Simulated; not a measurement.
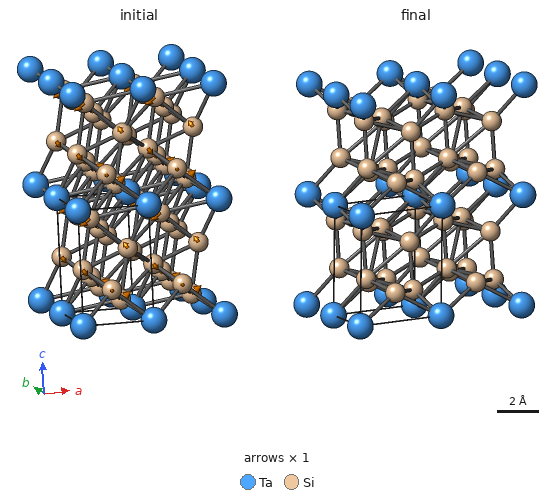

The structure of a crystal of TaSi6 (a generated structure, set up in P-1) (coarse preliminary run) before (left) and after (right) a relaxation, at one scale. The orange arrows give the displacements (the part carried along by the change of the cell is left out), at their true length.

The picture is a ball-and-stick view of the cell of the calculation, repeated 2 × 2 × 2 with one cell outlined, seen slightly off an axis.

Theory: DFT PBE, scalar-relativistic, plane waves, PAW. (plane-wave cutoff 420 eV; k-point mesh 4 × 4 × 4; occupations gaussian; smearing width 0.1 eV; no spin polarisation; cell and atoms relaxed; force threshold 0.04 eV/Å; at most 70 steps)

Q: Summarise the run.

A: The largest moves relative to the cell, 0.66 Å, are those of Si atoms. Ta stays in place. The volume changes by +6.7 %, with a 4.339 → 4.660 Å (+7.4 %), b 4.732 → 4.666 Å (−1.4 %), c 5.747 → 5.478 Å (−4.7 %), α 77.6° → 79.6°, β 85.9° → 80.9°, γ 66.6° → 75.8°. Near-neighbour distances that change, for instance: Si–Si 2.753 → 3.953 Å, Si–Ta 2.990 → 4.152 Å, Si–Si 2.565 → 3.141 Å, Si–Si 3.455 → 2.893 Å. Bond angles that change, for instance: Ta–Si–Si 70.3° → 107.7°, Si–Si–Si 115.9° → 148.9°, Si–Si–Si 172.9° → 140.0°. The space group stays P-1 (No. 2). The energy falls by 94.5 meV per atom in 11 accepted moves (15 points after the start). Largest force component: 0.23 eV/Å at the start, 0.0063 eV/Å at the end. The pressure goes from 0.50 to 0.11 GPa. The line search rejected the trial steps at points 4, 9, 11 of the run, counted from 0. The SCF was repeated once at an unchanged geometry on a basis and grid sized afresh for the cell, which shifted the energy by 2.4 meV per atom at most.

Run time: the PBE cell relaxation behind this (7 atoms in its input) needed 3.5 min on one thread of Arm Neoverse N1, with a peak memory of 0.41 GiB. Command: `dft run input.yaml --threads 1 --pin off --max-ram 2560MiB --backend cpu --events-out ev --progress --plain --runs-dir out`. The host was shared, so the time is rough. The program was a development build.
